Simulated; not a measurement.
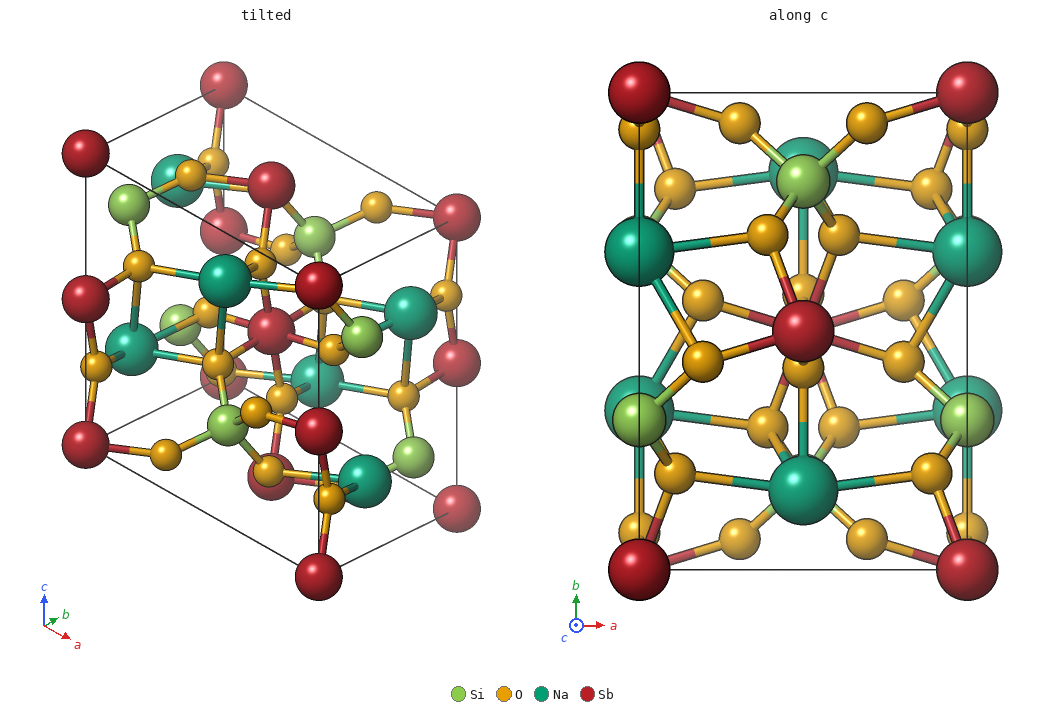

The crystal in a ball-and-stick representation, seen slightly off an axis and along the c axis. The conventional unit cell is drawn as a box. Cell: a = 6.70 Å, b = 8.86 Å, c = 7.19 Å, α = 90.00°, β = 114.64°, γ = 90.00°.

The picture shows a generated cell, made by putting these elements into a known structure type (the compound may or may not exist in this form); the geometry isn't optimised. The program was used for an electronic-structure calculation on it.

**Explain the picture.**

The material is NaSiSbO5. The structure has C2/c (No. 15) symmetry and a base-centred monoclinic lattice. One cell contains 4 Na, 4 Si, 4 Sb, 20 O, 32 atoms in all. The coordination shell of Si holds four O in a tetrahedral arrangement at about 1.7 Å. The Na atoms are each bonded to seven O at about 2.3 to 2.7 Å. About every Sb there are six O in an octahedral arrangement at about 1.9 to 2.0 Å. O takes three kinds of site: 8f with one Si, one Na and one Sb (about 1.7 Å to Si, 2.4 Å to Na, 2.0 Å to Sb); 8f with two Na, one Si and one Sb in a distorted tetrahedral arrangement (about 2.4 to 2.7 Å to Na, 1.7 Å to Si, 2.0 Å to Sb); 4e with two Sb and one Na (about 1.9 Å to Sb, 2.3 Å to Na). The bonds build a three-dimensional framework.

Level of theory and settings: unnamed code, DFT, PAW plane waves, r2SCAN, 500 eV cutoff, k-points about 0.25 Å⁻¹ apart, Fermi-Dirac smearing of 0.049 eV, no spin polarisation.

**What does the calculation say: metal or gapped?**

An insulator at this level, with a gap of 3.61 eV on the k-mesh.

**Predict the Bader charges.**

Na +0.90 e; Si +3.24 e; Sb +3.22 e; O -1.52 to -1.31 e.

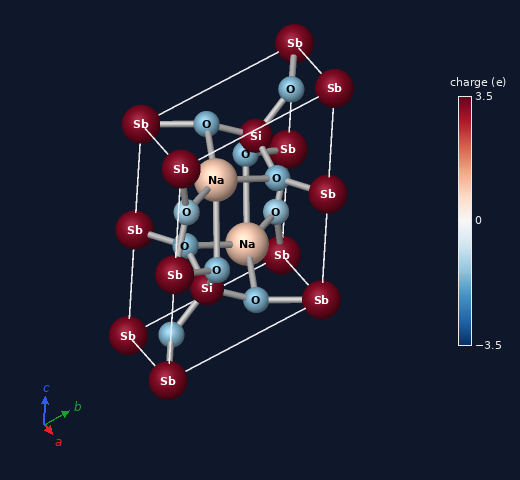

The atoms coloured by those charges. The run's cell of 16 atoms is drawn, so axes and origin can differ from the first picture.

**Does the calculation find this structure at rest?**

No. The largest force is 3.21 eV/Å, on O. The pressure is -7.8 GPa, so the cell would contract.

Time and hardware: the run behind this (16 atoms in its input) took 3.8 min on one thread (processor not recorded). The program was a development build.
